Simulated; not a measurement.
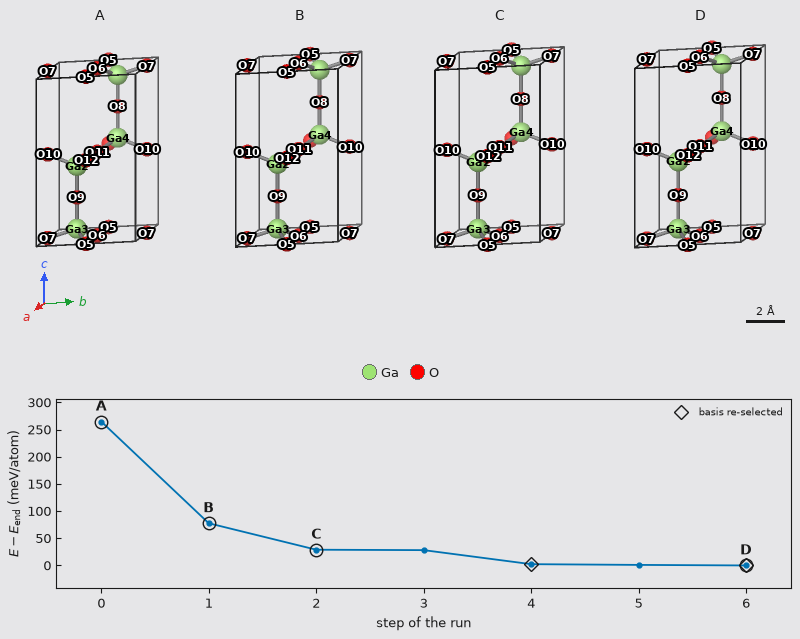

Frames of a relaxation of a crystal of GaO2 (a generated structure, set up in P6_3/mmc) (coarse preliminary run), marked on the history of the run. The picture is a ball-and-stick view of the cell of the calculation, seen slightly off an axis.

Level of theory: DFT PBE, scalar-relativistic, plane waves, PAW. Set-up: plane-wave cutoff 420 eV; k-point mesh 6 × 6 × 2; occupations gaussian; smearing width 0.1 eV; collinear spin; cell and atoms relaxed; force threshold 0.04 eV/Å; at most 70 steps.

> What happens along the run?

No atom moves by more than 0.005 Å relative to the cell. The drawn cell changes as follows: a = b 5.571 → 5.958 Å (+6.9 %), c 9.097 → 9.745 Å (+7.1 %); the volume changes by +22.5 %. Among the contacts that change: Ga–O 1.706 → 1.825 Å. The space group stays P6_3/mmc (No. 194). The energy falls by 265 meV per atom in 4 accepted moves (6 points after the start). Largest force component: 0.019 eV/Å at the start, 0.0017 eV/Å at the end. Pressure: 21.50 GPa at the start and 0.26 GPa at the end. At 2 points the geometry stayed and the basis and grid were re-selected for the new cell (energy shift of 25.8 meV per atom at most each time). Energy changes below include the shifts from bases selected anew. From step 0 to 1: volume +10.3 %, energy −187 meV per atom. From step 1 to 2: volume +7.7 %, energy −48.7 meV per atom. From step 2 to 6: volume +3.2 %, energy −29.0 meV per atom.

| step | E − E(0), meV/atom | largest force component, eV/Å | pressure, GPa | volume, Å³/atom | note |
| --- | --- | --- | --- | --- | --- |
| 0 | 0.00 | 0.0192 | 21.50 | 20.375 |  |
| 1 | -187.09 | 0.0082 | 8.82 | 22.465 |  |
| 2 | -235.78 | 0.0053 | 1.35 | 24.190 |  |
| 3 | -236.55 | 0.0009 | 0.11 | 24.531 |  |
| 4 | -262.38 | 0.0006 | 1.52 | 24.531 | same geometry, new basis |
| 5 | -263.73 | 0.0017 | 0.25 | 24.965 |  |
| 6 | -264.74 | 0.0017 | 0.26 | 24.965 | same geometry, new basis |

Run time: the PBE cell relaxation behind this (12 atoms in its input) took 5 min of wall time on one thread of Arm Neoverse V1, with a peak memory of 0.83 GiB. Command: `dft run input.yaml --threads 1 --pin off --max-ram 2560MiB --backend cpu --events-out ev --progress --plain --runs-dir out`. The host was shared with other jobs. The program was a development build.
